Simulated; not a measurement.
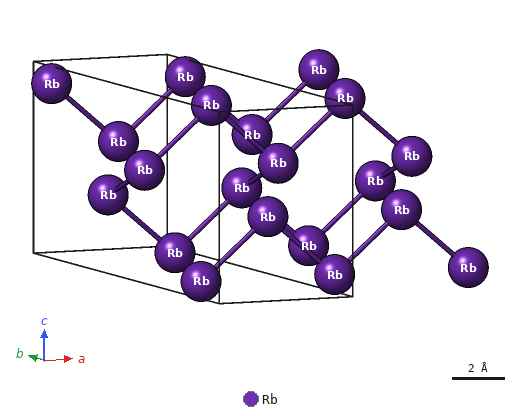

Starting structure of crystalline Rb (built on the black phosphorus_64 type) (coarse preliminary run). The picture is a ball-and-stick view of the conventional cell (2 times the calculation's cell), repeated 2 × 1 × 1 with one cell outlined, seen slightly off an axis. Lengths and directions refer to the drawn axes.

Case: black phosphorus type (Cmce, No. 64).

Computed with DFT PBE, scalar-relativistic, plane waves, PAW.

Input
```yaml
crystal:
  lattice:
    - [2.8225851226, -8.9538198753, 0.0]
    - [2.8225851226, 8.9538198753, 0.0]
    - [0.0, 0.0, 7.4700440103]
  atoms:
    - { symbol: Rb, position: [0.098, 0.902, 0.91] }
    - { symbol: Rb, position: [0.598, 0.402, 0.59] }
    - { symbol: Rb, position: [0.902, 0.098, 0.09] }
    - { symbol: Rb, position: [0.402, 0.598, 0.41] }
basis:
  ecutwfc: 420
kpoints:
  mp_grid: { grid: [4, 4, 4] }
hamiltonian:
  xc: pbe
scf:
  occupations: { method: gaussian, width: 0.1 }
  lower_state_search: "off"
output:
  forces: true
  stress: true
  eigenvalues: true
relax:
  adjacent_minimum: "off"
  f_tol: 0.04
  max_steps: 70
  cell: { stress_tol: 0.4 }
```

### What does the optimiser find from here?

The energy falls by 321 meV per atom in 7 accepted moves (8 points after the start). The largest force component goes from 0.53 to 0.02 eV/Å. The pressure goes from 0.81 to −0.01 GPa. The SCF was repeated once at an unchanged geometry on a basis and grid sized afresh for the cell, which shifted the energy by less than 0.05 meV per atom at most. The largest moves relative to the cell, 0.99 Å, are those of Rb1, Rb2, Rb3 and Rb4. Rb2 goes roughly along [0 −1 −2]. The drawn cell changes as follows: a 5.645 → 5.564 Å (−1.4 %), b 17.908 → 17.133 Å (−4.3 %), c 7.470 → 7.993 Å (+7.0 %); the volume changes by +0.9 %. Among the contacts that change: Rb1–Rb3 6.278 → 4.803 Å, Rb1–Rb2 3.699 → 4.913 Å, Rb1–Rb2 (another image) 5.811 → 4.827 Å, Rb1–Rb3 (another image) 3.759 → 4.652 Å. New near contacts form: Rb1–Rb2 (5.81 → 4.83 Å), Rb1–Rb3 (6.28 → 4.80 Å), Rb2–Rb4 (6.28 → 4.80 Å), Rb3–Rb4 (5.81 → 4.83 Å). Among the angles between lasting bonds that change: Rb2–Rb1–Rb2 99.5° → 69.0°, Rb2–Rb1–Rb3 103.4° → 89.5°. The space group stays Cmce (No. 64).

The structure at the end:

```
Rb
1.0
     2.78209   -8.56628    0.00000
     2.78209    8.56628    0.00000
     0.00000    0.00000    7.99304
Rb
4
Cartesian
  2.7821 6.2404 0.0262
  2.7821 -2.3259 3.9703
  2.7821 -6.2404 7.9668
  2.7821 2.3259 4.0227
```

After the run, drawn alike:

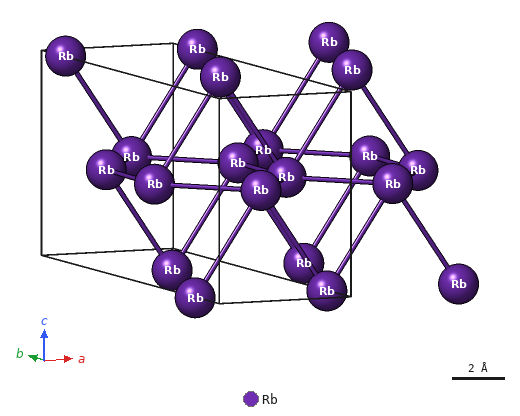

Cost: the PBE cell relaxation behind this (4 atoms in its input) took 57 s of wall time on one thread (processor not recorded). The program was a development build.
